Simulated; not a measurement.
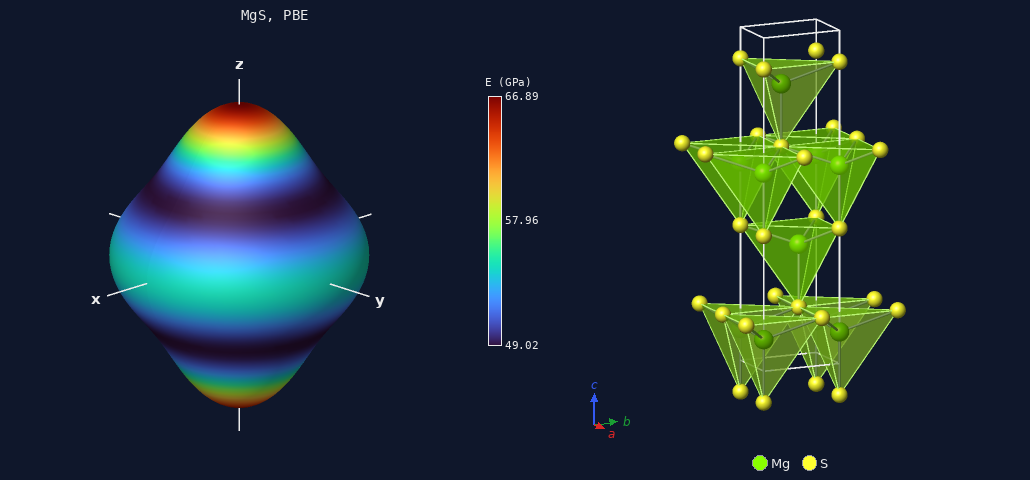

Method: elastic stress-strain coefficients at zero temperature from small strains of the given cell, Voigt order xx yy zz yz xz xy, Cartesian axes of the cell vectors; plane waves with PAW datasets, Γ-centred k mesh. Level: PBE, no spin polarisation.

wave cutoff 420 eV; k mesh 6×6×2; occupations fixed; ions relaxed; strain amplitude 0.002.

Starting cell:
```yaml
crystal:
  lattice:
    - [4.04052, 0.00000, 0.00000]
    - [-2.02026, 3.49919, 0.00000]
    - [0.00000, 0.00000, 13.08003]
  atoms:
    - { symbol: Mg, position: [0.00000, 0.00000, 0.09486] }
    - { symbol: Mg, position: [0.00000, 0.00000, 0.59486] }
    - { symbol: Mg, position: [0.33333, 0.66667, 0.34395] }
    - { symbol: Mg, position: [0.66667, 0.33333, 0.84395] }
    - { symbol: S, position: [0.00000, 0.00000, 0.40573] }
    - { symbol: S, position: [0.00000, 0.00000, 0.90573] }
    - { symbol: S, position: [0.33333, 0.66667, 0.15546] }
    - { symbol: S, position: [0.66667, 0.33333, 0.65546] }
```

Young's modulus as a surface whose radius and colour give its value in each direction for MgS, space group P6_3mc (No. 186) (cell built by us, not taken from a database). The cell is drawn beside the plot.

Over all directions E runs from 49 to 67 GPa, a ratio of 1.36. E is 55 GPa along x, 55 GPa along y and 67 GPa along z, and 49 GPa along the body diagonal x + y + z. The Hill averages are K = 55 GPa and G = 20 GPa, Poisson's ratio 0.34; K/G = 2.80.

Cost: the PBE elastic-constant run behind this (8 atoms in its input) needed 9.4 min (wall time) on one thread of Arm Neoverse V1, with a peak memory of 0.5 GiB. The command was `dft run input.yaml --threads 1 --pin off --max-ram 2560MiB --backend cpu --events-out ev --progress --plain --runs-dir out`. The host was shared, and the program was a development build.
